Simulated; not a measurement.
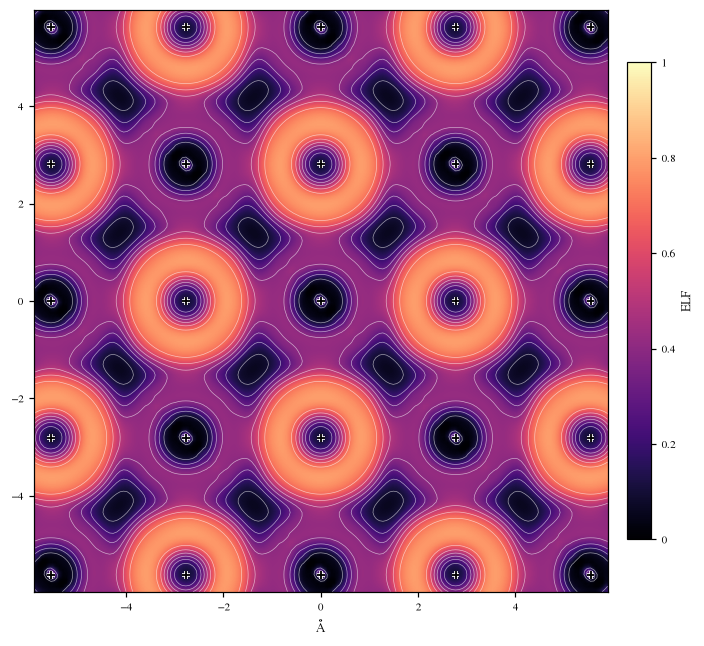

The electron localisation function on a plane through atoms (crosses mark nuclei in the plane).

The calculation used DFT, r2SCAN, plane waves, PAW.

Candidates:
A. TlI, a = 5.93 Å, b = 6.07 Å, c = 4.24 Å, α = 90.00°, β = 90.00°, γ = 90.00°. Space group Cmmm; started from the CsCl prototype, which need not be the ambient phase; changed on purpose from its base cell (shear xy strain -2.4%).
B. GeSe, a = 3.98 Å, b = 3.98 Å, c = 5.54 Å, α = 90.00°, β = 90.00°, γ = 90.00°. Space group I4/mmm; started from the rocksalt prototype, which need not be the ambient phase; changed on purpose from its base cell (uniaxial x strain -1.4%).

> Which candidate gave the map?

Candidate B: GeSe on the (11̄0) plane of the conventional cell, which holds Ge and Se. Ge–Se (2.77 Å): the ELF is about 0.50 at the midpoint.

Of two timed runs behind this (r2SCAN single point; inputs of 2 atoms), the shorter took 5.1 s of wall time and the longer 6.5 s, on 4 threads (processor not recorded). The program was a development build.
